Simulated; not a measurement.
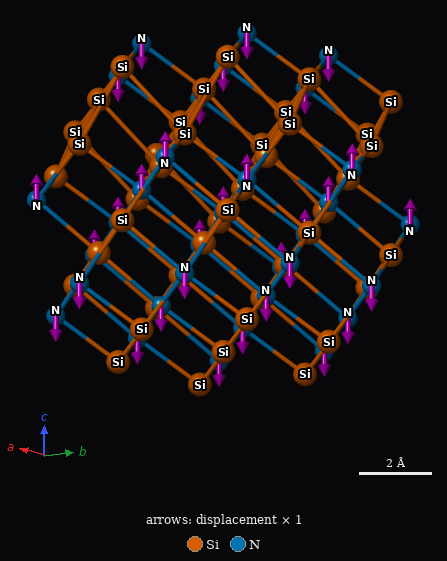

A relaxation of crystalline Si3N2 (built on the tetradymite_166 type) (coarse preliminary run). The starting structure is drawn; purple arrows show the displacements (the part carried along by the change of the cell is left out), at their true length.

Style: ball-and-stick. Shown: the atoms within 5.8 Å of the atom that moves most (axes of the conventional cell (3 times the calculation's cell)), from a free direction. Lengths and directions refer to the drawn axes.

Case: anti-tetradymite type (R-3m, No. 166).

Computed with an electronic-structure code, DFT PBE, scalar-relativistic, plane waves, PAW. (plane-wave cutoff 420 eV; k-point mesh 6 × 6 × 6; occupations gaussian; smearing width 0.1 eV; no spin polarisation; cell and atoms relaxed; force threshold 0.04 eV/Å; at most 70 steps)

Atoms of which element are displaced furthest, and by how much?

Nitrogen: up to 0.77 Å, against 0.01 Å for silicon.

What happened in the run?

The energy falls by 635 meV per atom in 11 accepted moves (14 points after the start). The largest force component goes from 1.3 to 0.031 eV/Å. The pressure goes from −14.02 to 0.11 GPa. The line search rejected the trial step at point 7 of the run, counted from 0. The SCF was repeated twice at an unchanged geometry on a basis and grid sized afresh for the cell, which shifted the energy by 12.7 meV per atom at most. The largest moves relative to the cell, 0.77 Å, are those of N atoms. Largest moves by element: N 0.77 Å, Si 0.01 Å. Cell: a = b 3.097 → 2.827 Å (−8.7 %), c 21.532 → 26.013 Å (+20.8 %). Volume +0.7 %. Near-neighbour distances that change, for instance: N–Si 2.293 → 2.990 Å, N–Si 2.171 → 1.785 Å, Si–Si 2.569 → 2.751 Å. Among the angles between lasting bonds that change: Si–Si–N 168.7° → 150.3°, Si–N–Si 91.0° → 104.7°, N–Si–N 91.0° → 104.7°. The space group stays R-3m (No. 166). Cost: 32 s on 1 thread of Intel(R) Xeon(R) Platinum 8375C CPU @ 2.90GHz (Ice Lake), on a shared host, peak memory 0.4 GiB.
